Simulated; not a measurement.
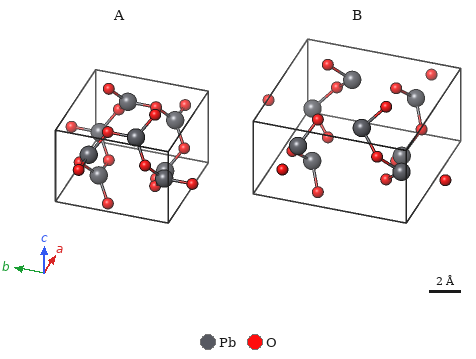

Two geometries of crystalline PbO (a generated structure, set up in I-42d) (coarse preliminary run), drawn at one scale. One is the start of a relaxation, the other its converged end. Style: ball-and-stick. Shown: the conventional cell (2 times the calculation's cell), from a free direction. Lengths and directions refer to the drawn axes.

Method: DFT PBE, scalar-relativistic, plane waves, PAW. Set-up: plane-wave cutoff 420 eV; k-point mesh 4 × 4 × 4; occupations gaussian; smearing width 0.1 eV; no spin polarisation; cell and atoms relaxed; force threshold 0.04 eV/Å; at most 70 steps.

Which geometry has the lower energy?

Answer. Structure B is the relaxed one. After 18 accepted moves (21 points after the start) the energy has fallen by 1567 meV per atom. The largest force component goes from 0.23 to 0.038 eV/Å. The pressure goes from 46.80 to −0.03 GPa. At 3 points the geometry stayed and the basis and grid were re-selected for the new cell (energy shift of 130 meV per atom at most each time). The largest moves relative to the cell, 0.45 Å, are those of O atoms. By element the largest moves are O 0.45 Å, Pb 0.05 Å. The volume changes by +87.3 %, with a = b 7.842 → 10.643 Å (+35.7 %), c 5.545 → 5.640 Å (+1.7 %). Among the contacts that change: O–Pb 1.961 → 3.056 Å, O–Pb 1.961 → 2.163 Å. Near contacts open: O–Pb (1.96 → 3.06 Å). Bond angles that change, for instance: O–Pb–O 120.0° → 100.7°, Pb–O–Pb 120.0° → 131.7°. The space group stays I-42d (No. 122). The run took 5.2 min on 1 thread of Arm Neoverse V1 (shared host), peak memory 0.56 GiB.
